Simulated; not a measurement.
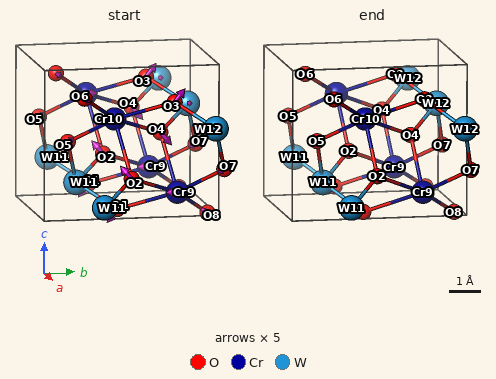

The structure of a crystal of CrWO4 (a generated structure, set up in P2/c) before (left) and after (right) a relaxation, at one scale. The purple arrows give the displacements, magnified 5 times.

Style: ball-and-stick. Shown: the cell of the calculation, repeated 2 × 1 × 1 with one cell outlined, slightly off an axis.

The start is a swapped structure.

Computed with DFT, PAW plane waves, PBE+U. (plane-wave cutoff 420 eV; k-point mesh 4 × 3 × 4; occupations fermi dirac; smearing width 0.1 eV; collinear spin; U = 2.8 eV on Cr d; U = 3.32 eV on W d; atoms relaxed in a fixed cell; force threshold 0.03 eV/Å; at most 60 steps)

Question: What changed between the two?

Answer: After 4 geometry steps the energy has fallen by 23.2 meV per atom. Largest force component: 0.82 eV/Å at the start, 0.022 eV/Å at the end. The largest moves, 0.12 Å, are those of O1, O2, O3 and O4. O4 goes roughly along [1 2 −3]. By element the largest moves are O 0.12 Å, Cr 0.08 Å, W 0.04 Å. The cell stays as it was. Among the contacts that change: O1–Cr10 2.171 → 2.070 Å, W11–W12 3.276 → 3.229 Å, O1–W11 1.813 → 1.838 Å, O1–Cr9 2.252 → 2.268 Å. Among the angles between lasting bonds that change: O1–Cr10–O2 162.1° → 170.0°, Cr10–O1–W11 126.2° → 133.0°, Cr9–O1–W11 136.8° → 131.6°. The space group stays P2/c (No. 13).

Timing: the run behind this (12 atoms in its input) took 2.8 min of wall time on 2 threads of Arm Neoverse V1, with a peak memory of 0.76 GiB. The command was `dft run input.yaml --threads 2 --pin off --max-ram 4096MiB --backend cpu --events-out ev --progress --plain --runs-dir out`. The host was shared, so the time is rough. The program was a development build.
